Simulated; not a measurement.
# Mo/SiC/TaN: conductance against the thickness of the layer, part 3 of 7

Aim: the conductance of Mo/SiC/TaN junctions as the barrier thickens. The lower electrode is Mo bcc(001), the upper one TaN rock salt(001); the barrier is SiC zinc blende(001) (C and C faces). In the first transport cell, after relaxation, the nearest pair of electrode and barrier is Mo–C at 2.40 Å, at a slant, at the lower face and Ta–C at 2.19 Å, at a slant, at the upper one. All share a net of side 3.15 Å, which strains the lower electrode by +0.0 %, the upper one by +0.8 % and the barrier by +1.7 %, against typed lattice constants near PBE's. The first steps treat the bulk electrodes alone.

PBE DFT, plane waves, PAW files (the session's first sound run).

So far: Starting point; The strained electrode, 2 atoms, electrode Mo bcc(001); Layer spacing of the electrode, 4 atoms, electrode TaN rock salt(001); Relaxation.

## Step 4: Relaxation (continued)

Relaxation path:

```tsv
step	energy less that of the first step (eV)	largest force component (eV/Å)
1	0.0000	3.9325
2	-1.5599	3.1223
3	-2.1144	0.6811
4	-2.1657	0.2724
5	-2.1794	0.0664
6	-2.1806	0.0134
```

Forces are held to the 4 operations that the run works with; a distortion that breaks them can't arise in this run.

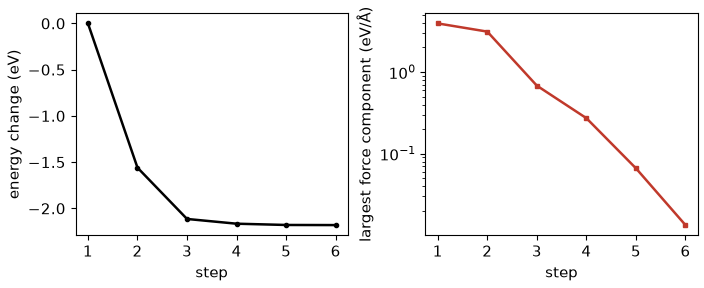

Energy and largest force along the relaxation.

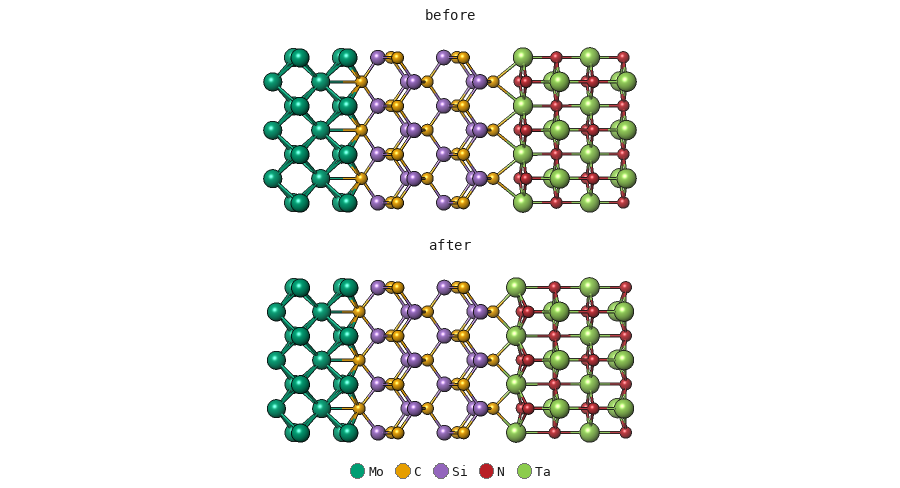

The structure before and after the relaxation, drawn at the same scale.

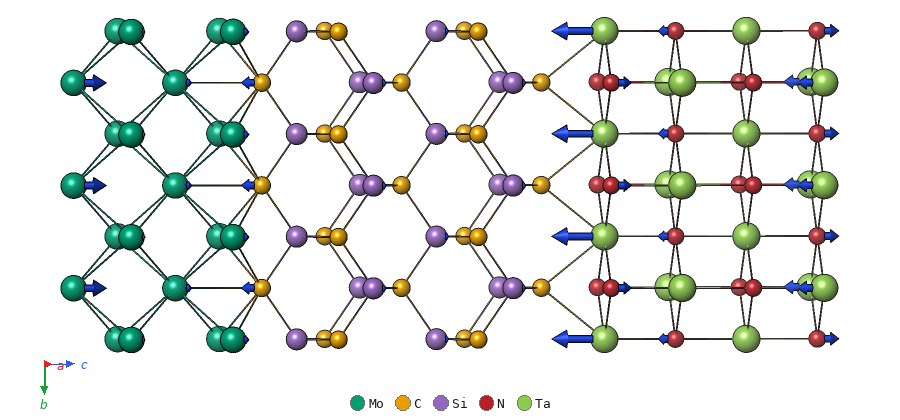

Displacements in the relaxation, exaggerated; the longest in the cell stands for 0.44 Å. 1×3×1 cells are drawn. Some periodic images of atoms are drawn too.

The atoms that moved most (Å):

```tsv
atom	dx	dy	dz	length
Ta15	0.000	0.000	-0.443	0.443
Mo1	0.000	0.000	0.240	0.240
Ta21	0.000	0.000	-0.168	0.168
N20	0.000	0.000	0.157	0.157
C5	0.000	0.000	-0.143	0.143
N14	0.000	0.000	0.142	0.142
N16	0.000	0.000	-0.112	0.112
Mo3	0.000	0.000	0.064	0.064
```

This step gave:

```yaml
free_energy: -64890.2580 eV
fermi_energy: 9.222 eV
```

The largest force component on a free atom ends at 0.013 eV/Å. At one or more of this run's solves the program warned of density in the dipole ramp over its bound, where dipole, forces and levels can be off.

## Step 5: Transmission over a wide range of energy

This step: PBE DFT, plane waves, PAW files; ballistic transmission by layer matching between semi-infinite leads.

System of this step: Mo/SiC/TaN. The cell holds 44 atoms: 11 Mo, 5 C, 4 Si, 12 N and 12 Ta. Its edges and angles: a = 3.150 Å, b = 3.150 Å, c = 65.656 Å, α = 90.0°, β = 90.0°, γ = 90.0°. Regions: left electrode, 11 atoms (11 Mo); barrier, 9 atoms (5 C and 4 Si); right electrode, 24 atoms (12 N and 12 Ta). Vacuum lies along c.

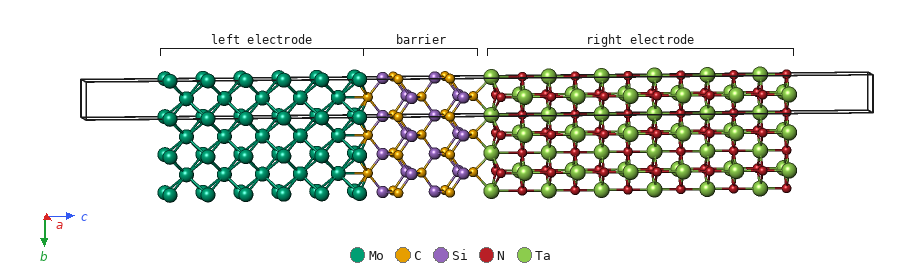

The cell of this step (molybdenum teal, carbon orange, silicon purple, nitrogen red, tantalum green). 1×3×1 cells are drawn. Some periodic images of atoms are drawn too.

The relaxed core is set between ideal electrode layers (this cell holds 9 atomic planes between the electrodes; where that differs from the relaxed slab, whole periods were copied in or cut out without a new relaxation), which the solver continues as semi-infinite leads. A wide energy window on a coarse mesh (10×10) shows where the Fermi level lies against the barrier's bands; the projected density of states shows how far the metals' states reach in.

File input.yaml:

```yaml
crystal:
  lattice:
    - [3.15, 0.0, 0.0]
    - [0.0, 3.15, 0.0]
    - [0.0, 0.0, 65.6562660124]
  atoms:
    - { symbol: Mo, position: [0.0, 0.0, 0.1066158712] }
    - { symbol: Mo, position: [0.5, 0.5, 0.130735539] }
    - { symbol: Mo, position: [0.0, 0.0, 0.1548552067] }
    - { symbol: Mo, position: [0.5, 0.5, 0.1789748745] }
    - { symbol: Mo, position: [0.0, 0.0, 0.2030945423] }
    - { symbol: Mo, position: [0.5, 0.5, 0.22721421] }
    - { symbol: Mo, position: [0.0, 0.0, 0.2513338778] }
    - { symbol: Mo, position: [0.5, 0.5, 0.2754535455] }
    - { symbol: Mo, position: [0.0, 0.0, 0.2995732133] }
    - { symbol: Mo, position: [0.5, 0.5, 0.3236928811] }
    - { symbol: Mo, position: [0.0, 0.0, 0.3475857732] }
    - { symbol: C, position: [0.5, 0.5, 0.3612756945] }
    - { symbol: Si, position: [0.5, 0.0, 0.3801323111] }
    - { symbol: C, position: [0.0, 0.0, 0.3967802251] }
    - { symbol: Si, position: [0.0, 0.5, 0.413592138] }
    - { symbol: C, position: [0.5, 0.5, 0.4295987162] }
    - { symbol: Si, position: [0.5, 0.0, 0.4464432934] }
    - { symbol: C, position: [0.0, 0.0, 0.4625142119] }
    - { symbol: Si, position: [0.0, 0.5, 0.4794780458] }
    - { symbol: C, position: [0.5, 0.5, 0.4951614489] }
    - { symbol: "N", position: [0.0, 0.5, 0.5272220281] }
    - { symbol: Ta, position: [0.5, 0.0, 0.5183045578] }
    - { symbol: "N", position: [0.5, 0.0, 0.5576242177] }
    - { symbol: Ta, position: [0.0, 0.5, 0.5576242177] }
    - { symbol: "N", position: [0.0, 0.5, 0.5912002088] }
    - { symbol: Ta, position: [0.5, 0.0, 0.5912002088] }
    - { symbol: "N", position: [0.5, 0.0, 0.6247762] }
    - { symbol: Ta, position: [0.0, 0.5, 0.6247762] }
    - { symbol: "N", position: [0.0, 0.5, 0.6583521911] }
    - { symbol: Ta, position: [0.5, 0.0, 0.6583521911] }
    - { symbol: "N", position: [0.5, 0.0, 0.6919281822] }
    - { symbol: Ta, position: [0.0, 0.5, 0.6919281822] }
    - { symbol: "N", position: [0.0, 0.5, 0.7255041733] }
    - { symbol: Ta, position: [0.5, 0.0, 0.7255041733] }
    - { symbol: "N", position: [0.5, 0.0, 0.7590801644] }
    - { symbol: Ta, position: [0.0, 0.5, 0.7590801644] }
    - { symbol: "N", position: [0.0, 0.5, 0.7926561555] }
    - { symbol: Ta, position: [0.5, 0.0, 0.7926561555] }
    - { symbol: "N", position: [0.5, 0.0, 0.8262321466] }
    - { symbol: Ta, position: [0.0, 0.5, 0.8262321466] }
    - { symbol: "N", position: [0.0, 0.5, 0.8598081377] }
    - { symbol: Ta, position: [0.5, 0.0, 0.8598081377] }
    - { symbol: "N", position: [0.5, 0.0, 0.8933841288] }
    - { symbol: Ta, position: [0.0, 0.5, 0.8933841288] }
kpoints:
  mp_grid: { grid: [8, 8, 1] }
scf:
  occupations: { method: fermi_dirac, width: 0.1 }
  max_iter: 150
hamiltonian:
  xc: pbe
output:
  transmission:
    kmesh: [10, 10]
    e_range: [-4, 2]
    de: 0.1
    leads: [[4, 5], [32, 34]]
  dos: { projected: true, e_range: [-6, 5], de: 0.05 }
  write_potential: true
  write_density: true
  volumetric_format: npy
  elf: true
```

Launch:

```bash
> dft run input.yaml --threads 4 --pin off --max-ram 12288MiB --backend cpu --events-out ev --progress --plain --runs-dir out
```

Numbers of over 12 decimals in the logs are rounded to 6 here.

Log:

```text
[...]
Crystal: 44 atoms, lattice volume = 651.474 Å³
Basis set: ecut = 420 eV, 12835 PW (Γ)
Bands: 247, of which v1, the nominal top of the filled ones, is band 203 counted from 1 (202 counted from 0)
Symmetry: 4 space group operations
[...]
k-points: 25 of 64
[...]
SCF iter   1: F=—  HF=-182125.449798 eV  |F-HF|=—  |Δ(HF+E_count)|=         —  Δρ=9.95e-3  dr2=1.32e2  ethr=1.77e-3  ⟨swp⟩=8.6  Hψ=30148  notcnv=0
[...]
SCF iter  11: F=-182125.015530 eV  HF=-182125.015530 eV  |F-HF|=1.83e-8  |Δ(HF+E_count)|=   4.71e-9  Δρ=5.84e-7  dr2=2.14e-8  ethr=2.46e-11  ⟨swp⟩=2.2  Hψ=10984  notcnv=0
SCF 1 converged in 11 iterations: F = -182125.015530 eV  dr2 = 2.14e-8
[...]
transmission: 257 of 2556 steps passed
transmission: 514 of 2556 steps passed
[...]
transmission: 2556 of 2556 steps passed
WARN: The output density's exchange-correlation potential varies sharply where the density is thin. Do not read a vacuum level from v_tot or v_xc, or from such a field of the output density. On a cell that repeats whose density bears no net charge and no dipole along the vacuum's axis use v_es (v_loc + v_h of the components); under efield.dipole_correction with no amplitude use v_es + v_field, which holds any externa [...]
SCF converged after 11 iterations
Free energy (F): -182125.015530 eV
[...]
Internal energy: -182124.233473 eV  (E = F + TS)
E sigma→0 (E₀):  -182124.624501 eV
Entropy (-TS):   -0.782057 eV (-17.774 meV/atom)
Fermi energy:    14.732880 eV
[...]
--- Band table (eV; the first three rows and the last of 25) ---
  k-point 0: bands = [... 199 lower, 13.6589, 13.6661, 13.7567, 13.8984, 13.9746, 13.9973, 14.0114, 14.1745, ... 40 higher]
  k-point 1: bands = [... 199 lower, 13.5097, 13.5945, 13.8020, 13.9151, 14.0153, 14.0961, 14.1132, 14.1254, ... 40 higher]
  k-point 2: bands = [... 199 lower, 13.9135, 13.9629, 13.9862, 14.1460, 14.2267, 14.3391, 14.4025, 14.5603, ... 40 higher]
  k-point 24: bands = [... 199 lower, 14.7743, 14.8134, 14.9995, 15.4779, 15.5475, 15.5486, 15.7479, 15.7750, ... 40 higher]
--- Transmission ---
  basis      : 89 plane waves across, 71 finite elements along
  points     : 36, standing for a mesh of 10 x 10
  energies   : 61 from -4.000000 to 2.000000 eV about the Fermi level, 0.100000 eV apart; the leads are filled to 0.000000 eV, and channels, transmission and decay are at 0.000000 eV
  crystal 0  : Mo1, at the sites [4, 5], period 1.5836 Å, over 15.84 Å; its Hamiltonian steps by up to 47.3 meV: too much for a lead, lay more layers or, if its atoms are ordered, name the step of that order
    offset         : up to 0.0000 Å between an atom of the period and one for which it stands
    channels       : 1.620000e0 a spin
    conductance    : none, the energies end too early or step too widely for 300 K: set another output.transmission.e_range or a lower de, or, where they end at an eighth of basis.ecutwfc, a higher one
    slowest decay  : 0.0630 /Å at (0.5000, 0.2000)
  crystal 1  : N1Ta1, at the sites [32, 34], period 2.2045 Å, over 24.25 Å; its Hamiltonian steps by up to 6.6 meV
[...]
channels       : 1.690000e0 a spin
[...]
slowest decay  : 0.0013 /Å at (0.5000, 0.4000)
  junction   : crystal 0 to crystal 1, 14.82 to 45.83 Å
    transmission   : 1.466247e-3 a spin
[...]
```

Wall time 7.5 min (4 threads of Arm Neoverse V2, shared host); peak memory 6 GiB.

This step gave:

```
free energy                                         : -182125.0155 eV
Fermi energy                                        : 14.73 eV
level to which the leads are filled                 : 0 eV from the Fermi level
transmission at the Fermi level (a spin, zone mean) : 0.001466
channels of the lower lead                          : 1.62
channels of the upper lead                          : 1.69
potential step in the lower lead                    : 47.3 meV
potential step in the upper lead                    : 6.6 meV
```

One spin. The transmission, zone mean by energy, zero at the Fermi level:

```tsv
energy (eV)	transmission, zone mean
-4.00	0.00340
-3.60	0.00554
-3.30	0.0216
-2.90	0.0673
-2.70	0.0668
-2.60	0.0335
-2.40	0.0843
-2.20	0.0453
-2.00	0.112
-1.90	0.107
-1.60	0.0747
-1.50	0.0201
-1.20	0.0638
-0.80	0.00393
-0.50	0.00552
-0.10	0.00619
0.00	0.00147
0.20	0.0205
0.60	0.00302
0.90	0.00267
1.30	0.00483
1.60	0.00560
2.00	0.0129
```

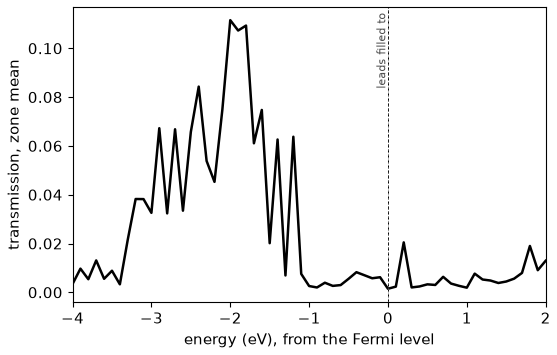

Transmission, zone mean against energy.

One spin. Open channels, zone mean against energy, zero at the Fermi level:

```tsv
energy (eV)	lower lead	upper lead
-4.000	1.93	0.22
-3.500	1.15	0.31
-3.000	2.37	0.59
-2.500	1.91	0.83
-2.000	2.15	1.17
-1.500	2.71	1.28
-1.000	1.9	1.6
-0.500	1.3	1.76
0.000	1.62	1.69
0.500	2.22	2.34
1.000	2.9	2.38
1.500	2.46	2.83
2.000	2.58	2.71
```

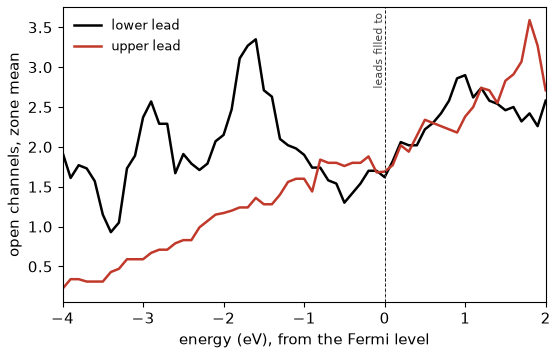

Open channels, zone mean against energy.

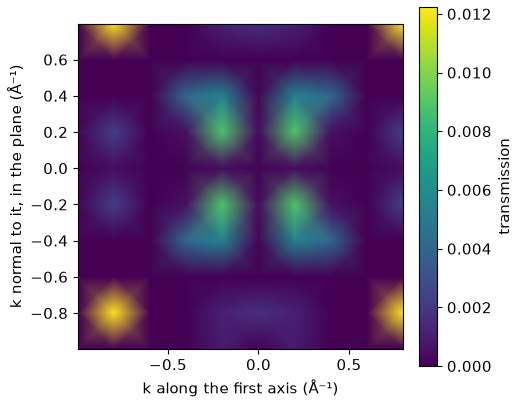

Transmission over k1 and k2. At 0.0000 eV from the Fermi level.

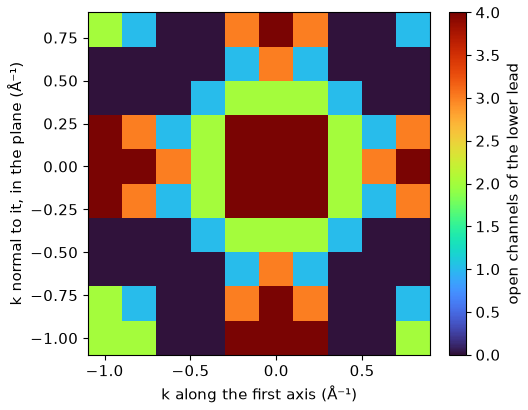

Open channels of the lower lead over k1 and k2. At 0.0000 eV from the Fermi level.

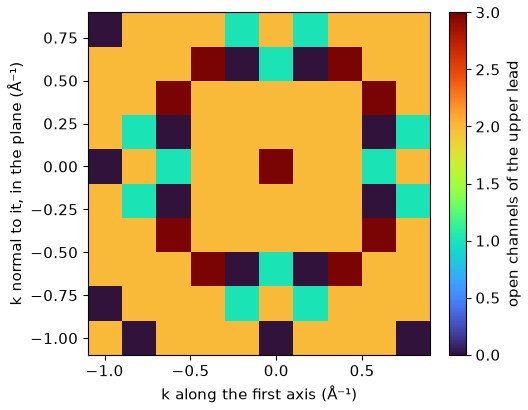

Open channels of the upper lead over k1 and k2. At 0.0000 eV from the Fermi level.

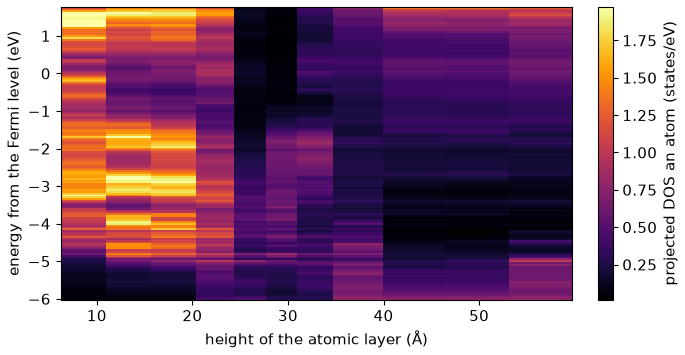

Projected DOS an atom over height of the atomic layer and energy from the Fermi level. Layers: Mo Mo Mo Mo Mo Mo Mo Mo Mo Mo Mo C Si C Si C Si C Si C Ta N TaN TaN TaN TaN TaN TaN TaN TaN TaN TaN TaN; projections on atoms miss part of the total, and the computed bands can run out at the top of the range; a column is the mean of 3 neighbouring layers, the last of those left over.

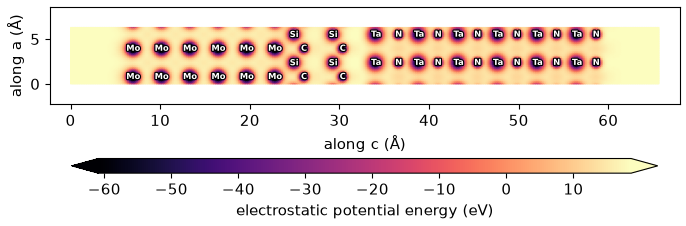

Electrostatic potential energy in the ca plane at fractional y = 0.000, with atoms of Mo and Si and C and Ta and N within 0.2 Å of it. With pseudopotentials it is smooth inside the atoms' cores, unlike the true potential. The map starts off the cell's origin, so that atoms lie inside it.

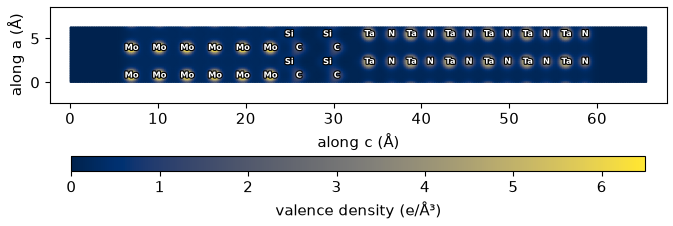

Valence density in the ca plane at fractional y = 0.000, with atoms of Mo and Si and C and Ta and N within 0.2 Å of it. It is the smooth field of the valence electrons, not physical close to the nuclei. The map starts off the cell's origin, so that atoms lie inside it.

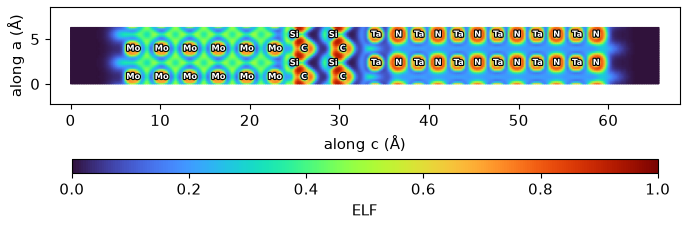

ELF in the ca plane at fractional y = 0.000, with atoms of Mo and Si and C and Ta and N within 0.2 Å of it. It is the smooth field of the valence electrons, not physical close to the nuclei. The map starts off the cell's origin, so that atoms lie inside it.

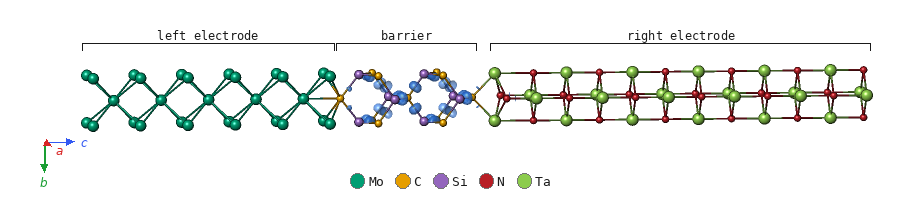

Surface of ELF = 0.85.

At the Fermi level the transmission is 0.0015, as a zone mean for one spin on this coarse mesh. At the Fermi level the layers of this cell's barrier hold from 0.02 to 0.29 states an eV and atom. In the worse lead the potential repeats within 47 meV, which the program flags as too much for a lead, so G carries that doubt.

[end of part 3 of 7]

[Logs are printed without paths, hosts, clocks, repeated set-up lines and the standing remarks that a program may print on its own settings, such as how far it seeks lower states.]

[Hosts, paths, dates, database ids (printed as entryN), source tags and the programs' standing remarks are cut or masked in the printed files.]
